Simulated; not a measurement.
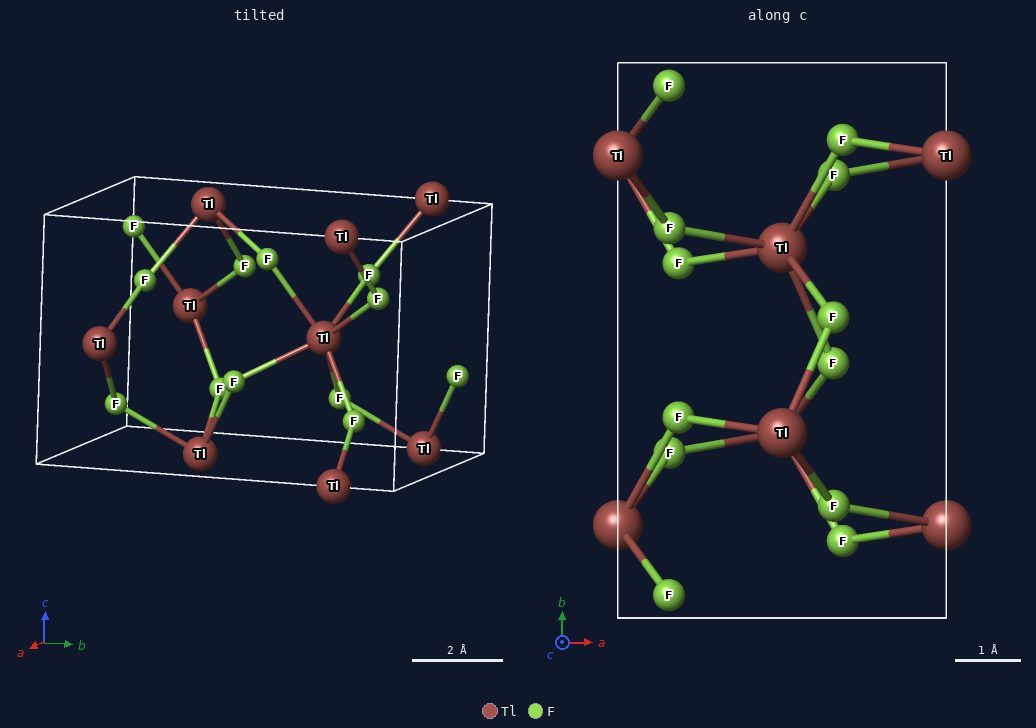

View slightly off an axis and along the c axis, drawn as a ball-and-stick model. Lines trace the edges of the conventional unit cell. Cell: a = 5.13 Å, b = 8.64 Å, c = 5.58 Å, α = 90.00°, β = 94.74°, γ = 90.00°.

It goes back to a structure type filled with these elements by a generator (whether the compound takes this form wasn't checked). Earlier steps of the study may have refined or changed the cell and positions. It was run through an electronic-structure code as a DFT input.

**State composition, symmetry and coordination.**

This is TlF3. It belongs to space group Cc (No. 9) and has a base-centred monoclinic lattice. It has 16 atoms to the cell (4 Tl, 12 F). The neighbours of Tl are six F in a trigonal prismatic arrangement at about 2.2 Å. F bonds to two Tl in a bent arrangement at about 2.2 Å. The bonds build a three-dimensional framework.

Results below were computed with an electronic-structure code, DFT PBE, scalar-relativistic, plane waves, PAW; the settings were a kinetic-energy cutoff of 420 eV, k-points about 0.24 Å⁻¹ apart, Gaussian smearing of 0.02 eV, no spin polarisation.

**Is it conducting or gapped at this level?**

A semiconductor at this level, with a gap of 1.63 eV, direct.

**Give the Bader charge of each element.**

Tl +1.88 e; F -0.63 e.

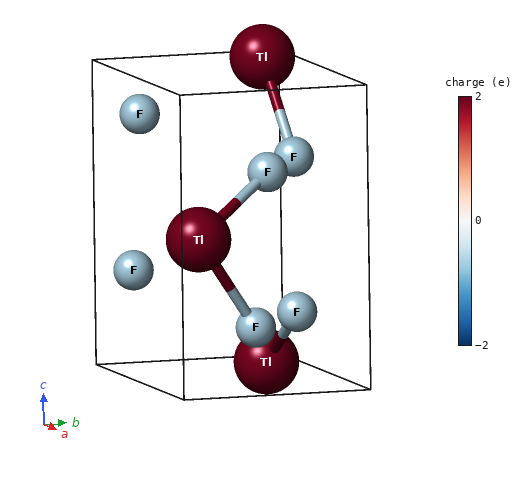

The atoms coloured by those charges. The run's cell of 8 atoms is drawn, so axes and origin can differ from the first picture.

**Are forces and stress small enough to call this relaxed?**

Yes. All forces vanish to within 0.01 eV/Å. The pressure is 0.0 GPa, close to zero.

The PBE single point behind this (8 atoms in its input) took 2.9 min (wall time) on one thread of Intel Xeon Platinum 8488C (Sapphire Rapids), with a peak memory of 1 GiB. Launch command: `dft run input.yaml --threads 1 --pin off --max-ram 2048MiB --backend cpu --events-out ev --progress --plain --runs-dir out`. The host was shared, and the program was a development build.
